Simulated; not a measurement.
GdPd₃: density-of-states calculation (part 1 of 2)

- system: GdPd₃ (4 atoms in the cell)
- method: DFT PBE+U by linear response, scalar-relativistic, plane waves, PAW, spin-polarised

It belongs to a series of runs on one base structure; here: U by linear-response. Figures and captions count atoms from 1; the log counts them from 0 in places.

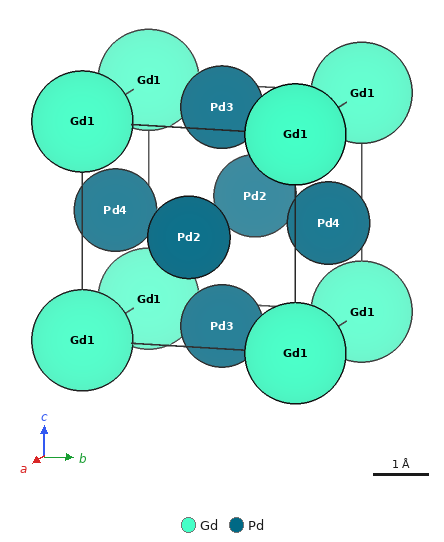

Figure 1. The input geometry (spheres-only view of the cell of the calculation, seen slightly off an axis; atoms are numbered from 1 in the order of the input).

**Key numbers**

- outcome: converged
- space group (tolerance 0.01 Å): Pm-3m (221)
- electrons treated: 72
- free energy: −30253.8261 eV
- Fermi energy: 18.862 eV
- gap on the k-point mesh: none (metallic)
- net moment of the cell: 7.27 μB
- integrated absolute moment: 7.38 μB
- pressure: 7.61 GPa
- largest force (length of the vector): under 0.001 eV/Å
- hardware: 4 threads of Intel Xeon @ 2.90GHz (Ice Lake), 16 GiB of memory available, shared host
- wall time: 34 s (CPU time 2.1 min)
- peak memory: 0.88 GiB

**Notes**

Warnings of the run: the SCF threshold is looser than advised for the printed stress. DFT+U on an f shell has many self-consistent states, and spin–orbit coupling is left out here. The cell is under a pressure of 7.6 GPa at this level, so it is not at its volume of zero pressure.

**Input**
```yaml
crystal:
  lattice:
    - [4.0799977573, 0.0, 0.0]
    - [0.0, 4.0799977573, 0.0]
    - [0.0, 0.0, 4.0799977573]
  atoms:
    - { symbol: Gd, position: [0.0, 0.0, 0.0], spin: 7.0 }
    - { symbol: Pd, position: [0.0, 0.5, 0.5] }
    - { symbol: Pd, position: [0.5, 0.5, 0.0] }
    - { symbol: Pd, position: [0.5, 0.0, 0.5] }
basis:
  ecutwfc: 420
  ecutrho_ratio: 4
kpoints:
  mp_grid: { grid: [6, 6, 6] }
hamiltonian:
  xc: pbe
  hubbard:
    sites: [{ species: Gd, l: f, u_eff: linear-response }]
    lr: { qmesh: [2, 2, 2] }
scf:
  occupations: { method: gaussian, width: 0.05 }
output:
  forces: true
  stress: true
  eigenvalues: true
  populations: true
  hubbard: { sites: [{ species: Gd, l: f }] }
  dos: { projected: true, de: 0.02 }
  write_density: true
  write_potential: true
  elf: true
  volumetric_format: npy
magnetization:
  spin_polarized: true
```

Command:
```bash
dft run input.yaml --threads 4 --pin off --max-ram 6144MiB --backend cpu --events-out ev --progress --plain --runs-dir out
```

**The program's output**
```
Warning: output.stress: scf.convergence.dr2_threshold = 1e-7 eV (the SCF's general default) is looser than the 4e-10 eV advised for a printed stress (1e-10 eV for each atom of the cell: 4). What an SCF threshold leaves in a stress goes as its square root, and in the free energy as the threshold itself, and one threshold admits the most on a small cell: of the crystals measured, under no hybrid functional and no lock of the moments, on runs that ended without the residual-converged pass, on stresses that held no estimate of that error, the worst erred by over 100 MPa in a component at 1e-7 eV an atom and by under 5 at 1e-10. Set scf.convergence.dr2_threshold to 4e-10 eV or tighter. The threshold is an SCF's pass mark: one that does not reach it within its budget of iterations ends unconverged, or closes short of it on a stop that the run arms, and scf.convergence.dr2_threshold's page says what that costs each kind of run
Gd: projections on atomic orbitals take those of the free atom [Kr 4d10] 4f7 5s2 5p6 5d1 6s2, of charge +0.00 (hamiltonian.pseudopotentials.projection_atoms); the dataset's partial waves leave at most 2.5e-4 of an orbital's norm unspanned inside its sphere
Pd: projections on atomic orbitals take those of the free atom [Ar 3d10] 4s2 4p6 4d10, of charge +0.00 (hamiltonian.pseudopotentials.projection_atoms); the dataset's partial waves leave at most 1.0e-5 of an orbital's norm unspanned inside its sphere
Engine: dft, x86_64-unknown-linux-gnu
Pseudopotentials: kind: paw
Pseudopotential: Gd, paw, valence charge 18, recommended cutoff 420 eV (normal), Gd.paw
Pseudopotential: Pd, paw, valence charge 18, recommended cutoff 420 eV (normal), Pd.paw
Functional definition: PBE
  parameter kappa = 0.804
  parameter beta = 0.06672455060314922
  exchange = pbe_x(kappa = kappa, mu = beta*pi^2/3)
  correlation = pbe_c(beta = beta)
davidson cushion auto → off  (block headroom 8 ≥ Hubbard manifold empty extent 4; pin scf.eigensolver.cushion to override)
LR-U cycle 1: input U_eff = [0.000] eV
Crystal: 4 atoms, lattice volume = 67.917 Å³
Basis set: ecut = 420 eV, 1357 PW (Γ), exchange–correlation on 60×60×60 points (8 copies of the dense FFT grid, shifted against one another)
Bands: 48, of which v1, the nominal top of the filled ones, is band 36 counted from 1 (35 counted from 0)
Symmetry: 48 space group operations
Space group: Pm-3m (ITA 221), of the structure as read, at distance tolerance 4.1e-5 Å
Magnetic group: BNS 221.92 (UNI 1594), of the structure as read, at distance tolerance 4.1e-5 Å
k-points: 20 of 216
Non-local potential: Gd, projectors of the file, l = 0: 3, l = 1: 2, l = 2: 2, l = 3: 3
Non-local potential: Pd, projectors of the file, l = 0: 2, l = 1: 2, l = 2: 2, l = 3: 1
PAW form: soft (Blöchl's): semilocal exchange-correlation on the pseudo side does not see the compensation charge
PAW one-centre angular grid: Gd, 590 points (default); XC on 64 Gauss nodes
PAW one-centre angular grid: Pd, 590 points (default); XC on 64 Gauss nodes
Initial density: superposition of atomic densities (chi_scale 0.1, normalization cell, long waves kept (reshape's long-wave potential 0.00 eV rms))
Starting moments: Σ|m| = 7 μB on 1 of 4 sites
Initial wavefunctions: pseudopotential atomic-orbital guess
Functional: x = pbe(κ = 0.804, μ = 0.2195149727645171), c = pbe(β = 0.06672455060314922)
SCF iter   1: F=—  HF=-30293.742312 eV  |F-HF|=—  |Δ(HF+E_count)|=         —  Δρ=6.18e-1 (↑3.06e-1 ↓6.18e-1)  dr2=8.23e2  dr2_m=2.51e1  M=0.921 μB ∫|m|=1.367 μB  β_m=0.30  ethr=1.00e-1  ⟨swp⟩=5.6  Hψ=5206  notcnv=0
preconditioner: auto → Kerker (q_TF=auto, 2.755 Å⁻¹)  [metal: Δε(μ)=0.005 eV  Ē_g=9.345 eV  σ=0.050 eV  W_gap=0.05  n_scr=26 (ndim 8)  ℏωp=30.6 eV  f_vac=0.000  D(μ)=4.95/eV (n_scr^D=56)]
spin=Collinear: Kerker preconditioning applied to the charge; magnetization (m = ρ↑ − ρ↓) channel mixes plain (no charge-response kernel on spin).
SCF iter   2: F=—  HF=-30372.603490 eV  |F-HF|=—  |Δ(HF+E_count)|=    7.89e1  Δρ=6.07e-1 (↑6.07e-1 ↓3.58e-1)  dr2=6.26e2  dr2_m=1.15e1  M=0.778 μB ∫|m|=0.799 μB  β_m=0.30  ethr=1.00e-1  ⟨swp⟩=5.3  Hψ=5806  notcnv=0  defer=1
SCF iter   3: F=—  HF=-30257.893721 eV  |F-HF|=—  |Δ(HF+E_count)|=    1.15e2  Δρ=3.17e-1 (↑2.68e-1 ↓3.17e-1)  dr2=2.24e2  dr2_m=8.41e-1  M=3.450 μB ∫|m|=3.461 μB  β_m=0.30  ethr=1.00e-1  ⟨swp⟩=4.9  Hψ=5197  notcnv=0
SCF iter   4: F=—  HF=-30474.125829 eV  |F-HF|=—  |Δ(HF+E_count)|=    2.16e2  Δρ=6.50e-1 (↑4.77e-1 ↓6.50e-1)  dr2=1.09e3  dr2_m=5.73e0  M=0.395 μB ∫|m|=0.958 μB  β_m=0.30  ethr=1.00e-1  ⟨swp⟩=4.0  Hψ=5258  notcnv=0
SCF iter   5: F=—  HF=-30271.062596 eV  |F-HF|=—  |Δ(HF+E_count)|=    2.03e2  Δρ=4.77e-1 (↑3.73e-1 ↓4.77e-1)  dr2=5.35e2  dr2_m=2.09e0  M=0.258 μB ∫|m|=0.272 μB  β_m=0.30  ethr=1.00e-1  ⟨swp⟩=4.0  Hψ=5182  notcnv=0
SCF iter   6: F=—  HF=-30297.062680 eV  |F-HF|=—  |Δ(HF+E_count)|=    2.60e1  Δρ=4.79e-1 (↑4.20e-1 ↓4.79e-1)  dr2=5.91e2  dr2_m=7.29e-1  M=0.234 μB ∫|m|=0.264 μB  β_m=0.30  ethr=1.00e-1  ⟨swp⟩=2.0  Hψ=3754  notcnv=0
SCF iter   7: F=—  HF=-30248.080679 eV  |F-HF|=—  |Δ(HF+E_count)|=    4.90e1  Δρ=3.53e-1 (↑3.53e-1 ↓1.07e-1)  dr2=4.50e1  dr2_m=3.26e1  M=4.950 μB ∫|m|=4.950 μB  β_m=1.00  ethr=1.00e-1  ⟨swp⟩=3.0  Hψ=3871  notcnv=0
SCF iter   8: F=—  HF=-30307.821601 eV  |F-HF|=—  |Δ(HF+E_count)|=    5.97e1  Δρ=6.25e-1 (↑2.86e-1 ↓6.25e-1)  dr2=6.59e2  dr2_m=1.99e1  M=0.613 μB ∫|m|=0.627 μB  β_m=0.30  ethr=6.25e-2  ⟨swp⟩=3.1  Hψ=4334  notcnv=0
SCF iter   9: F=—  HF=-30250.071112 eV  |F-HF|=—  |Δ(HF+E_count)|=    5.78e1  Δρ=2.81e-1 (↑1.43e-1 ↓2.81e-1)  dr2=1.32e1  dr2_m=2.77e1  M=6.315 μB ∫|m|=6.316 μB  β_m=1.00  ethr=6.25e-2  ⟨swp⟩=4.0  Hψ=4798  notcnv=0
SCF iter  10: F=—  HF=-30258.003159 eV  |F-HF|=—  |Δ(HF+E_count)|=    7.93e0  Δρ=6.86e-1 (↑1.24e-1 ↓6.86e-1)  dr2=5.01e2  dr2_m=5.68e1  M=1.011 μB ∫|m|=1.160 μB  β_m=0.30  ethr=1.84e-2  ⟨swp⟩=4.0  Hψ=4781  notcnv=0
SCF iter  11: F=—  HF=-30249.071170 eV  |F-HF|=—  |Δ(HF+E_count)|=    8.93e0  Δρ=1.97e-1 (↑1.09e-1 ↓1.97e-1)  dr2=4.42e0  dr2_m=1.45e1  M=6.509 μB ∫|m|=6.564 μB  β_m=1.00  ethr=1.84e-2  ⟨swp⟩=3.9  Hψ=4472  notcnv=0
SCF iter  12: F=—  HF=-30246.136303 eV  |F-HF|=—  |Δ(HF+E_count)|=    2.93e0  Δρ=2.64e-2 (↑2.64e-2 ↓2.30e-2)  dr2=1.15e0  dr2_m=2.55e-1  M=6.899 μB ∫|m|=6.902 μB  β_m=1.00  ethr=6.14e-3  ⟨swp⟩=3.1  Hψ=4537  notcnv=0
SCF iter  13: F=—  HF=-30250.941653 eV  |F-HF|=—  |Δ(HF+E_count)|=    4.81e0  Δρ=2.17e-1 (↑5.00e-2 ↓2.17e-1)  dr2=5.65e1  dr2_m=4.88e0  M=5.259 μB ∫|m|=5.259 μB  β_m=0.30  ethr=1.60e-3  ⟨swp⟩=3.8  Hψ=4797  notcnv=0
SCF iter  14: F=—  HF=-30252.482185 eV  |F-HF|=—  |Δ(HF+E_count)|=    1.54e0  Δρ=8.21e-2 (↑8.21e-2 ↓1.35e-2)  dr2=5.85e0  dr2_m=1.00e0  M=6.548 μB ∫|m|=6.559 μB  β_m=1.00  ethr=1.60e-3  ⟨swp⟩=3.0  Hψ=4038  notcnv=0  defer=1
SCF iter  15: F=—  HF=-30253.250952 eV  |F-HF|=—  |Δ(HF+E_count)|=   7.69e-1  Δρ=7.05e-2 (↑7.05e-2 ↓1.15e-2)  dr2=4.04e0  dr2_m=8.15e-1  M=6.643 μB ∫|m|=6.664 μB  β_m=1.00  ethr=1.60e-3  ⟨swp⟩=2.0  Hψ=3841  notcnv=0  defer=1
SCF iter  16: F=—  HF=-30253.498718 eV  |F-HF|=—  |Δ(HF+E_count)|=   2.48e-1  Δρ=5.37e-2 (↑5.37e-2 ↓2.69e-2)  dr2=5.79e-1  dr2_m=1.00e0  M=6.963 μB ∫|m|=6.973 μB  β_m=1.00  ethr=1.60e-3  ⟨swp⟩=2.0  Hψ=3839  notcnv=0  defer=1
SCF iter  17: F=—  HF=-30253.571054 eV  |F-HF|=—  |Δ(HF+E_count)|=   7.23e-2  Δρ=2.46e-2 (↑2.46e-2 ↓6.21e-3)  dr2=3.05e-1  dr2_m=1.39e-1  M=7.100 μB ∫|m|=7.100 μB  β_m=0.30  ethr=8.04e-4  ⟨swp⟩=2.2  Hψ=3822  notcnv=0
Mixer restart at iter 17: flushing history
spin-set hold released at iteration 17 (site moments' squared step at or under half its running peak, from the soft ceiling on): the magnetisation degrees of freedom join the quasi-Newton model from the next iteration; the mixer history was flushed
iter 18 solved again at ethr=1.65e-5 eV; its pass at ethr=4.23e-4 eV (dr2=1.19e-2 eV) is discarded
SCF iter  18: F=—  HF=-30253.770845 eV  |F-HF|=—  |Δ(HF+E_count)|=   2.00e-1  Δρ=1.53e-2 (↑1.53e-2 ↓1.31e-2)  dr2=1.20e-2  dr2_m=1.22e-1  M=7.141 μB ∫|m|=7.141 μB  β_m=0.65  ethr=1.65e-5  ⟨swp⟩=2.1  Hψ=7817  notcnv=0  defer=1
SCF iter  19: F=—  HF=-30254.332997 eV  |F-HF|=—  |Δ(HF+E_count)|=   5.62e-1  Δρ=3.32e-2 (↑1.45e-2 ↓3.32e-2)  dr2=1.87e0  dr2_m=6.78e-2  M=6.960 μB ∫|m|=6.960 μB  β_m=0.48  ethr=1.65e-5  ⟨swp⟩=4.2  Hψ=6483  notcnv=0  defer=2
SCF iter  20: F=—  HF=-30254.025899 eV  |F-HF|=—  |Δ(HF+E_count)|=   3.07e-1  Δρ=2.27e-3 (↑7.42e-4 ↓2.27e-3)  dr2=4.34e-3  dr2_m=8.73e-4  M=7.192 μB ∫|m|=7.193 μB  β_m=0.71  ethr=1.65e-5  ⟨swp⟩=4.2  Hψ=6469  notcnv=0
SCF iter  21: F=—  HF=-30254.026944 eV  |F-HF|=—  |Δ(HF+E_count)|=   1.04e-3  Δρ=1.37e-3 (↑5.36e-4 ↓1.37e-3)  dr2=2.19e-3  dr2_m=2.04e-4  M=7.208 μB ∫|m|=7.209 μB  β_m=0.86  ethr=6.02e-6  ⟨swp⟩=3.0  Hψ=3684  notcnv=0
SCF iter  22: F=—  HF=-30254.026798 eV  |F-HF|=—  |Δ(HF+E_count)|=   1.45e-4  Δρ=4.30e-4 (↑1.78e-4 ↓4.30e-4)  dr2=3.43e-4  dr2_m=1.38e-5  M=7.221 μB ∫|m|=7.223 μB  β_m=0.84  ethr=3.04e-6  ⟨swp⟩=3.0  Hψ=3749  notcnv=0
SCF iter  23: F=—  HF=-30254.026770 eV  |F-HF|=—  |Δ(HF+E_count)|=   2.87e-5  Δρ=2.15e-4 (↑9.27e-5 ↓2.15e-4)  dr2=5.93e-5  dr2_m=5.73e-6  M=7.222 μB ∫|m|=7.224 μB  β_m=0.68  ethr=4.77e-7  ⟨swp⟩=3.0  Hψ=3454  notcnv=0
SCF iter  24: F=—  HF=-30254.026753 eV  |F-HF|=—  |Δ(HF+E_count)|=   1.67e-5  Δρ=1.16e-4 (↑5.42e-5 ↓1.16e-4)  dr2=1.01e-5  dr2_m=4.05e-6  M=7.222 μB ∫|m|=7.224 μB  β_m=0.84  ethr=8.24e-8  ⟨swp⟩=3.6  Hψ=4058  notcnv=0
SCF iter  25: F=—  HF=-30254.026754 eV  |F-HF|=—  |Δ(HF+E_count)|=   5.75e-7  Δρ=7.80e-5 (↑1.88e-5 ↓7.80e-5)  dr2=3.15e-6  dr2_m=1.32e-6  M=7.224 μB ∫|m|=7.226 μB  β_m=0.79  ethr=1.40e-8  ⟨swp⟩=3.6  Hψ=4324  notcnv=0
SCF iter  26: F=—  HF=-30254.026753 eV  |F-HF|=—  |Δ(HF+E_count)|=   3.93e-7  Δρ=2.62e-5 (↑6.44e-6 ↓2.62e-5)  dr2=3.75e-7  dr2_m=1.46e-7  M=7.224 μB ∫|m|=7.226 μB  β_m=0.89  ethr=4.37e-9  ⟨swp⟩=3.0  Hψ=3555  notcnv=0
SCF iter  27: F=—  HF=-30254.026753 eV  |F-HF|=—  |Δ(HF+E_count)|=   5.67e-8  Δρ=7.02e-6 (↑2.24e-6 ↓7.02e-6)  dr2=2.31e-8  dr2_m=1.22e-8  M=7.224 μB ∫|m|=7.226 μB  β_m=0.91  ethr=5.21e-10  ⟨swp⟩=3.6  Hψ=3809  notcnv=0
SCF iter  28: F=—  HF=-30254.026753 eV  |F-HF|=—  |Δ(HF+E_count)|=   2.41e-9  Δρ=7.11e-7 (↑2.63e-7 ↓7.11e-7)  dr2=5.16e-10  dr2_m=6.88e-11  M=7.224 μB ∫|m|=7.226 μB  β_m=0.96  ethr=3.21e-11  ⟨swp⟩=4.0  Hψ=4068  notcnv=0
SCF iter  29: F=—  HF=-30254.026753 eV  |F-HF|=—  |Δ(HF+E_count)|=  3.27e-11  Δρ=9.13e-8 (↑9.13e-8 ↓7.89e-8)  dr2=2.17e-11  dr2_m=5.41e-13  M=7.224 μB ∫|m|=7.226 μB  β_m=0.98  ethr=1.52e-12 (applied; sched 1.00e-12)  ⟨swp⟩=3.5  Hψ=3817  notcnv=0
SCF iter  30: F=-30254.026753 eV  HF=-30254.026753 eV  |F-HF|=0.00e0  |Δ(HF+E_count)|=    0.00e0  Δρ=3.62e-8 (↑2.54e-8 ↓3.62e-8)  dr2=2.45e-12  dr2_m=1.44e-13  M=7.224 μB ∫|m|=7.226 μB  ethr=1.27e-12 (applied; sched 1.00e-12)  ⟨swp⟩=2.0  Hψ=3360  notcnv=0
SCF 1 converged in 30 iterations: F = -30254.026753 eV  dr2 = 2.45e-12
  greatest PAW one-centre occupation: 1.000 electrons in one spin orbital (limit 2), on the Gd atom at site 0 (counted from 0), in its partial waves of l = 0
LR-U reference ψ shed before the perturbed-orbit SCFs — 0.04 GiB of wavefunction and exchange-operator storage released
NSCF: frozen V_eff on 20 k-points
NSCF: frozen V_eff on 80 k-points
DFPT response loops at q = (0, 0, -0.5) (fractional): preconditioner auto → Kerker (q_TF=auto, 2.755 Å⁻¹) (partly filled bands, converged f_vac=0.000); β = 1.00, the filter's whole step (`scf.mixing.beta` (0.30) is not read by the response loops under this deck's `scf.mixing.preconditioner`; to damp them name `kerker` or `kerker_dos`, under which they read `scf.mixing.beta`, and type it under 1.00, their step now; both keys bind the ground state too); Broyden in place of MSR1
NSCF: frozen V_eff on 80 k-points
DFPT response loops at q = (0, -0.5, -0.5) (fractional): mixed as the last ones told, above
NSCF: frozen V_eff on 20 k-points
DFPT response loops at q = (0, 0, 0) (fractional): mixed as the last ones told, above
NSCF: frozen V_eff on 40 k-points
DFPT response loops at q = (-0.5, -0.5, -0.5) (fractional): mixed as the last ones told, above
LR-U cycle 1: largest |computed − input| of the U and V asked for = 4.8343 eV
LR-U result after 1 cycle(s), on the 2×2×2 q mesh at shift [0, 0, 0]:
  orbit [0]: n₀ = 7.1227, χ₀ = -0.0757 eV⁻¹, χ = -0.0554 eV⁻¹, U = 4.834 eV (written back: yes)
  q = [0.0000, 0.0000, 0.0000], weight 0.1250: sites [0] shifted on 20 pairs of k-points with 48 bands, 7 passes, the loops' stops and last bands leave some 8.5e-6 eV⁻¹ in χ
  q = [0.0000, 0.0000, -0.5000], weight 0.3750: sites [0] shifted on 40 pairs of k-points with 48 bands, 7 passes, the loops' stops and last bands leave some 8.5e-6 eV⁻¹ in χ
  q = [0.0000, -0.5000, -0.5000], weight 0.3750: sites [0] shifted on 40 pairs of k-points with 48 bands, 6 passes, the loops' stops and last bands leave some 9.4e-6 eV⁻¹ in χ
  q = [-0.5000, -0.5000, -0.5000], weight 0.1250: sites [0] shifted on 20 pairs of k-points with 48 bands, 6 passes, the loops' stops and last bands leave some 8.6e-6 eV⁻¹ in χ
```
